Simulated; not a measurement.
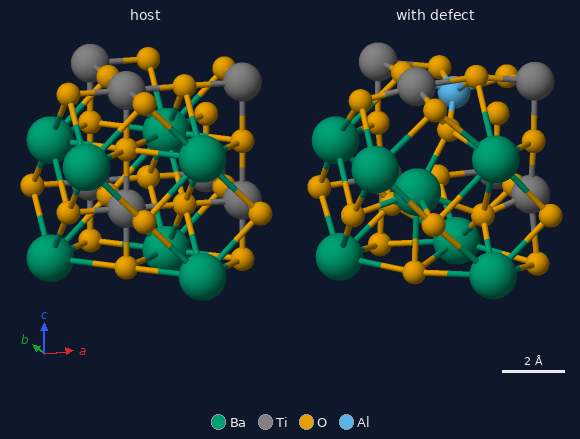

Left: perfect BaTiO3. Right: the same region with a pair of point defects, after relaxing the atoms in a supercell of 40 sites. Style: ball-and-stick. Shown: the atoms within 5.0 Å of one point, slightly off an axis.

Theory: DFT, PBEsol, PAW, plane waves. Set-up: plane-wave cutoff 420 eV; k-point mesh 1 × 1 × 1; mesh shifted by (0.25, 0.25, 0.25); collinear spin. Fermi-Dirac smearing of 0.01 eV. The axes drawn are those of the host's conventional cell.

### Which defect is it?

A barium atom is replaced by aluminium and a titanium atom is replaced by barium, the two sites 3.4 Å apart.

The charge state of the cell is 0.

### How does the lattice respond?

In the host the Ba atom has 12 O at 2.81 Å; the Al atom ends with 4 O at 1.77 to 1.89 Å. In the host the Ti atom has 6 O at 1.99 Å; the Ba atom ends with 6 O at 2.32 to 2.66 Å. Of the host's atoms, an oxygen atom moves furthest from its site, by 1.51 Å. The Al atom itself moves 1.31 Å from where it was put. The Ba atom itself moves 0.53 Å from where it was put. The cell's net moment is 1.00 μB.

Limits of the set-up: the periodic images lie only 7.9 Å apart, so the values are limited by the cell's size.

Run time: the PBEsol relaxation behind this (40 atoms in its input) needed 4.1 min of wall time on 7 threads of Arm Neoverse V2. The command was `dft run in.yaml --threads 7 --pin off --max-ram 13300MiB --runs-dir r --events-out ev --progress --plain`. The machine was shared with other jobs. The program was a development build.
